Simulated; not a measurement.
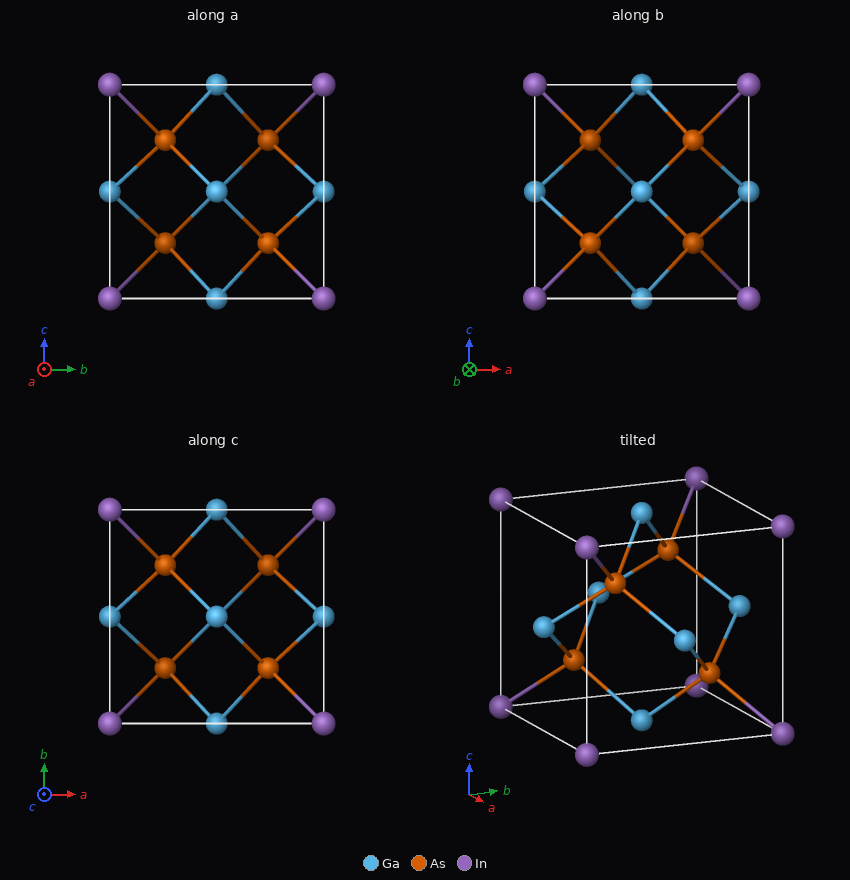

This ball-and-stick model is shown along the a axis, along the b axis, along the c axis and slightly off an axis. The parallelepiped is the conventional unit cell.

Lattice parameters: a = 5.860 Å, b = 5.860 Å, c = 5.860 Å, α = 90.00°, β = 90.00°, γ = 90.00°. Put a along x and b in the xy plane.

Give the atomic positions as a POSCAR file, with free fractional coordinates to two decimals.

```
Ga As In
1.0
     5.860    0.000    0.000
     0.000    5.860    0.000
     0.000    0.000    5.860
Ga As In
3 4 1
Direct
  0.00 0.50 0.50
  0.50 0.00 0.50
  0.50 0.50 0.00
  0.26 0.74 0.74
  0.74 0.26 0.74
  0.74 0.74 0.26
  0.26 0.26 0.26
  0.00 0.00 0.00
```

Origin of the cell: a structure type filled with these elements by a generator (whether the compound takes this form wasn't checked). Atoms and cell were optimised with DFT, PBE, plane waves, PAW.

Run time: the PBE relaxation behind this (8 atoms in its input) took 9.1 s (wall time) on 4 threads of Intel Xeon 6975P-C (Granite Rapids), with a peak memory of 0.69 GiB. The host was shared, and the program was a development build.
